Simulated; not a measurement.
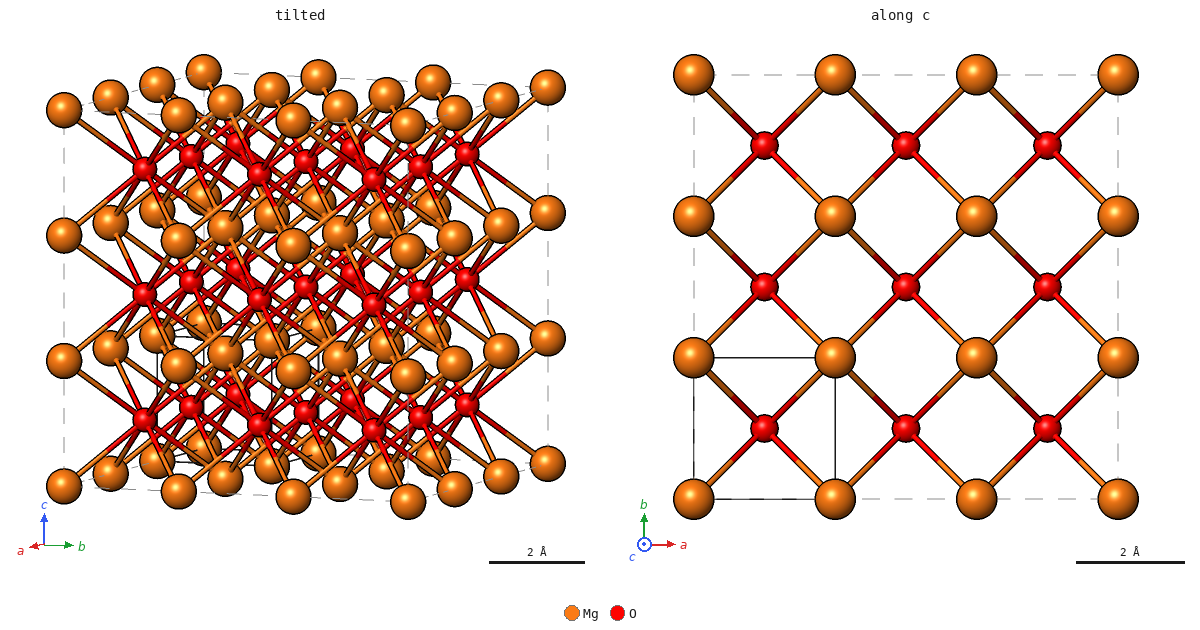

Ball-and-stick representation of a periodic structure, projected slightly off an axis and along the c axis. One simulation cell is drawn solid; the view covers 3×3×3 cells.

This input was run:
```yaml
crystal:
  lattice:
    - [2.6233491285, 0.0, 0.0]
    - [0.0, 2.6233491285, 0.0]
    - [0.0, 0.0, 2.6745044365]
  atoms:
    - { symbol: Mg, position: [0.0, 0.0, 0.0] }
    - { symbol: O, position: [0.5, 0.5, 0.5] }
kpoints:
  mp_grid: { grid: [6, 6, 6] }
  band_path:
    path:
      - [0.0, 0.0, 0.0]
      - [0.0, 0.5, 0.0]
      - [0.5, 0.5, 0.0]
      - [0.5, 0.5, 0.5]
      - [0.0, 0.5, 0.5]
    npoints: 1
hamiltonian:
  xc: hse06
scf:
  occupations: { method: fixed }
  n_extra_bands: 4
output:
  forces: true
  stress: true
  eigenvalues: true
  write_density: true
  write_potential: true
  elf: true
  volumetric_format: npy
```
Run as:
```sh
dft run input.yaml --threads 4 --pin off --max-ram 3686MiB --backend cpu --events-out ev --progress --plain --runs-dir out
```

Electronic-structure method: DFT, HSE06, plane waves, PAW. Parameters: E_cut = 420 eV, Brillouin-zone sampling on a 6×6×6 mesh, no spin polarisation.

Question: Is it conducting or gapped at this level?

Answer: An insulator at this level, with a gap of 3.92 eV, indirect; the smallest direct gap is 4.96 eV.

Question: Would the cell expand or shrink if it could?

Answer: The computed pressure is -3.6 GPa (stretched: it would shrink). The stress isn't hydrostatic: its largest component is 12.2 GPa in size.

Its origin is a structure type filled with these elements by a generator (whether the compound takes this form wasn't checked). The cell was then strained or its atoms displaced on purpose. The program was used for an electronic-structure calculation on it.

Run time: the HSE06 single point behind this (2 atoms in its input) took 7.2 s of wall time on 4 threads of Arm Neoverse V1. The host was shared, and the program was a development build.
